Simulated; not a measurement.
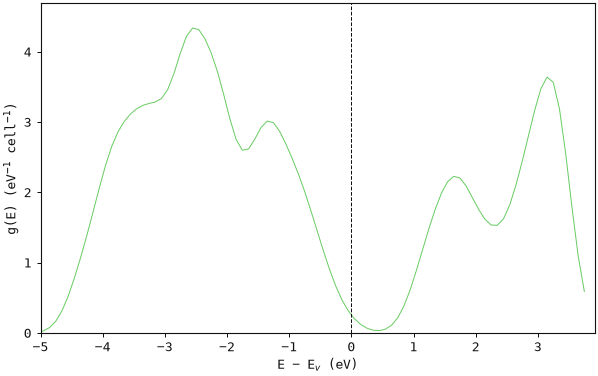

Density of states of CdI2-type ZrS2, space group P-3m1, 3 atoms in the cell, relaxed with r2SCAN+rVV10 (a = 3.674 Å, c = 5.857 Å (hexagonal axes)). Computed with an electronic-structure code: PBE, built-in PAW set, no spin polarisation, no spin-orbit coupling, 12×12×4 k mesh, 420 eV cutoff, Fermi-Dirac smearing of 0.02 eV. Energies are counted from the top of the valence band. The DOS curve is built from the levels of the k mesh with Gaussians 0.55 eV wide, which also blur the band edges; ripples of that width can come from the mesh.

There is a gap; over the k points computed it is 0.88 eV (indirect; the smallest direct gap on the k mesh is 1.50 eV). Within the window shown, the tallest peak of the filled states lies 2.6 eV under the valence-band top, at about 4.3 states per eV and cell.

LDA, GGA and most meta-GGA functionals understate gaps.

Cost: the PBE band structure behind this (3 atoms in its input) took 1.8 s (wall time) on 4 threads of Arm Neoverse V1. The host was shared with other jobs. The program was a development build.
